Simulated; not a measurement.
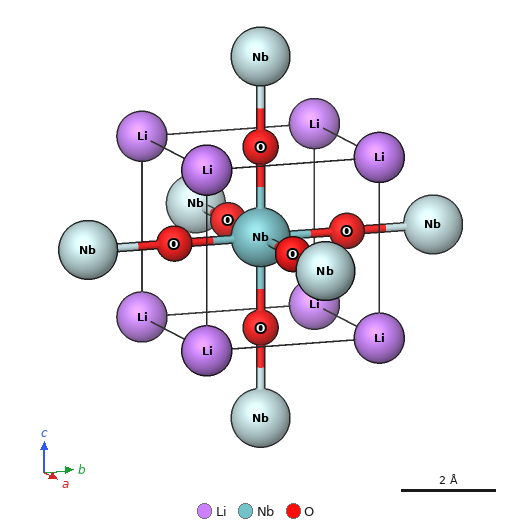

The figure gives a ball-and-stick picture of the atoms, viewed slightly off an axis. The edges of the conventional unit cell are marked. Neighbours across the faces are drawn wherever a bond reaches them, in fainter colours.

LiNbO$_{3}$, cubic perovskite, space group Pm-3m (No. 221), a = 3.953 Å, b = 3.953 Å, c = 3.953 Å, α = 90.00°, β = 90.00°, γ = 90.00°. Origin of the cell: a structure type filled with these elements by a generator (whether the compound takes this form wasn't checked). The cell was then strained or its atoms displaced on purpose. A calculation with the program used it as input.

This one geometry was computed with an electronic-structure code (DFT, plane waves, PAW) at three levels of theory: HSE06, PBE and r2SCAN. It was relaxed with r2SCAN and then strained.

Q: Which level gives the highest pressure at this volume, and what does that say about its equilibrium volume?

A: Highest: PBE (0.4 GPa), which points to the largest equilibrium volume. Lowest, with the smallest volume: HSE06 (-5.8 GPa). Levels within 0.5 GPa of each other can't be told apart.

Q: How does the band gap change with the level of theory?

A: PBE: a gap of 1.70 eV, indirect; r2SCAN: a gap of 2.09 eV, indirect; HSE06: a gap of 2.95 eV, indirect.

Q: Collect the results in a table.

A:
| level | cutoff (eV) | k-mesh of the run's cell | gap (eV) | pressure (GPa) |
| --- | --- | --- | --- | --- |
| HSE06 | 420 | 4×4×4 | 2.95 | -5.8 |
| PBE | 420 | 6×6×6 | 1.70 | 0.4 |
| r2SCAN | 500 | 6×6×6 | 2.09 | -2.9 |

Gaps are taken on the k-mesh, the band path or extra points of each run.

Wall time of the runs with 5 atoms in the input: PBE single point, 1.2 s; r2SCAN single point, 2.9 s; HSE06 single point, 31 s. They ran on 2 threads (processor not recorded). The times give a sense of scale, and aren't a controlled comparison. The program was a development build.
